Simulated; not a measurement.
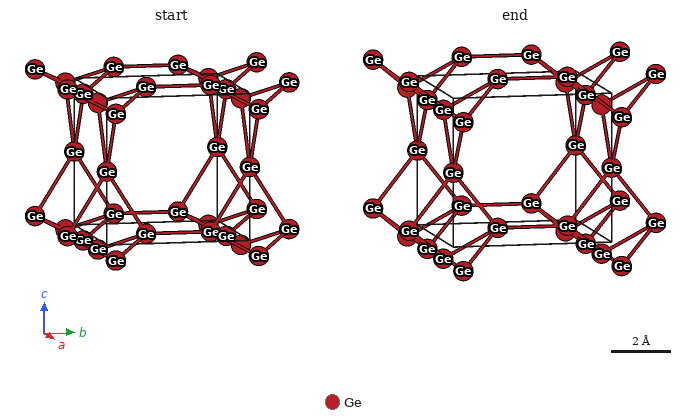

The structure of a crystal of Ge (built on the random type) (coarse preliminary run) before (left) and after (right) a relaxation, at one scale.

A ball-and-stick model of the cell of the calculation, seen slightly off an axis.

Case: random cell with space group P-4m2 (No. 115).

The calculation used an electronic-structure code, DFT PBE, scalar-relativistic, plane waves, PAW.

Input file:
```yaml
crystal:
  lattice:
    - [5.0544660183, 0.0, 0.0]
    - [0.0, 5.0544660183, 0.0]
    - [0.0, 0.0, 5.1064096897]
  atoms:
    - { symbol: Ge, position: [0.0, 0.27502, 0.06848] }
    - { symbol: Ge, position: [0.0, 0.72498, 0.06848] }
    - { symbol: Ge, position: [0.27502, 0.0, 0.93152] }
    - { symbol: Ge, position: [0.72498, 0.0, 0.93152] }
    - { symbol: Ge, position: [0.0, 0.0, 0.5] }
basis:
  ecutwfc: 420
kpoints:
  mp_grid: { grid: [4, 4, 4] }
hamiltonian:
  xc: pbe
scf:
  occupations: { method: gaussian, width: 0.1 }
  lower_state_search: "off"
output:
  forces: true
  stress: true
  eigenvalues: true
relax:
  adjacent_minimum: "off"
  f_tol: 0.04
  max_steps: 70
  cell: { stress_tol: 0.4 }
```

**Describe what moved and what it gained.**

Over 6 accepted moves (8 points after the start) the energy falls by 4.693 eV per cell of the calculation. Largest force component: 7 eV/Å at the start, 0.0072 eV/Å at the end. The pressure goes from 24.87 to 0.05 GPa. The SCF was repeated twice at an unchanged geometry on a basis and grid sized afresh for the cell, which shifted the energy by 26.1 meV per cell of the calculation at most. The largest moves relative to the cell, 0.27 Å, are those of Ge1, Ge2, Ge3 and Ge4. Ge2 goes along +c. The drawn cell changes as follows: a = b 5.054 → 5.594 Å (+10.7 %), c 5.106 → 5.181 Å (+1.5 %); the volume changes by +24.3 %. Some distances before and after: Ge1–Ge3 2.087 → 2.537 Å, Ge1–Ge2 2.274 → 2.464 Å, Ge1–Ge5 2.605 → 2.517 Å. Among the angles between lasting bonds that change: Ge1–Ge5–Ge2 64.5° → 76.9°, Ge1–Ge5–Ge3 135.7° → 127.8°, Ge3–Ge2–Ge4 83.5° → 76.2°. The space group stays P-4m2 (No. 115). The run took roughly 50 core-seconds on a shared host.
